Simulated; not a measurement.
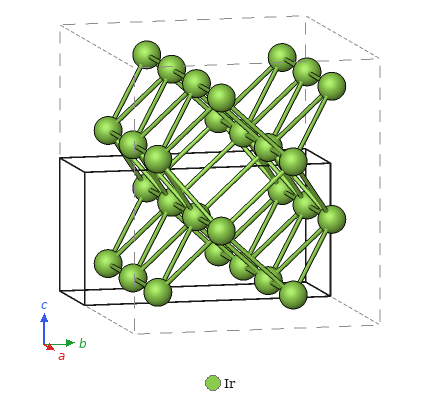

The structure; the drawing may span several cells.

Given this structure, the input geometry of an electronic-structure calculation (not necessarily at equilibrium); the starting structure was generated, so it need not be a known form of this composition, written in its standard cell:

Space group Cmcm (No. 63). a = 2.722 Å, b = 6.792 Å, c = 3.603 Å, α = 90.00°, β = 90.00°, γ = 90.00°
| atom | site | symmetry | x | y | z |
| --- | --- | --- | --- | --- | --- |
| Ir | 4c | m2m | 0.0000 | 0.6462 | 0.2500 |

Q: Predict the [100] zone-axis pattern (120 kV, kinematic, B = 0.5 Å²).

A: The spots form a rectangular net whose two shortest vectors correspond to d = 3.60 Å and 3.40 Å, 90.0° apart. They are 0 0 1 (itself extinct) and 0 2 0. The pattern has symmetry 2mm. The lattice centring (C) removes all reflections that break h + k = 2n; a screw axis and a glide plane both extinguish reflections such as 0 0 1, 0 0 3.

Strongest reflections with d > 1.04 Å, one of each family (|F|² from tabulated Gaussian fits of the electron scattering factors, times a small damping for the curvature of the Ewald sphere):

```csv
hkl,d (Å),I (strongest = 100)
0 2 1,2.471,100
0 0 2,1.802,63
0 4 0,1.698,42
0 2 3,1.132,21
0 4 2,1.236,21
0 4 1,1.536,12
```

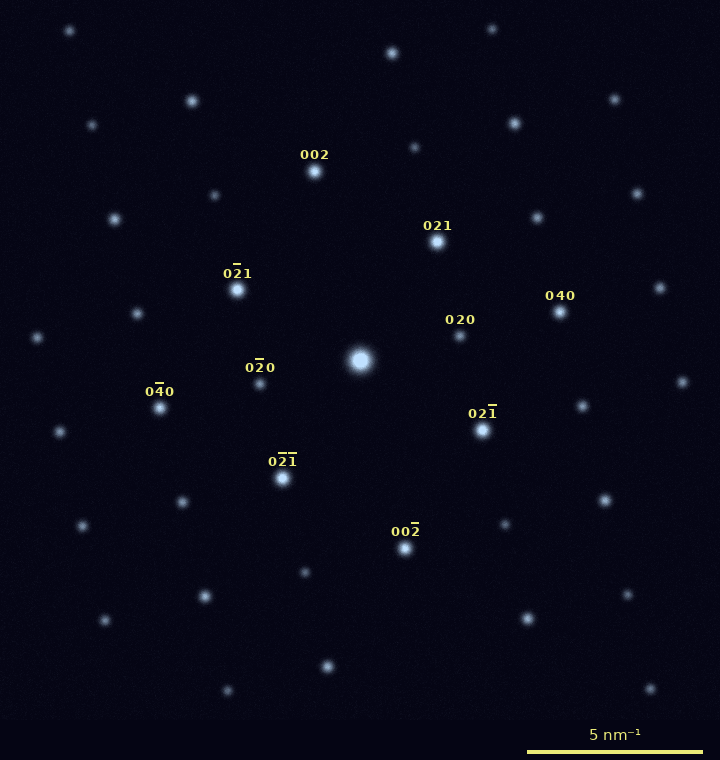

Calculated pattern, seen from the source side with [100] pointing towards the source.

The run behind this (2 atoms in its input) needed 15 s of wall time on 2 threads of Intel Xeon 6975P-C (Granite Rapids). Command: `dft run input.yaml --threads 2 --pin off --max-ram 5120MiB --backend cpu --events-out ev --progress --plain --runs-dir out`. The host was shared, and the program was a development build.
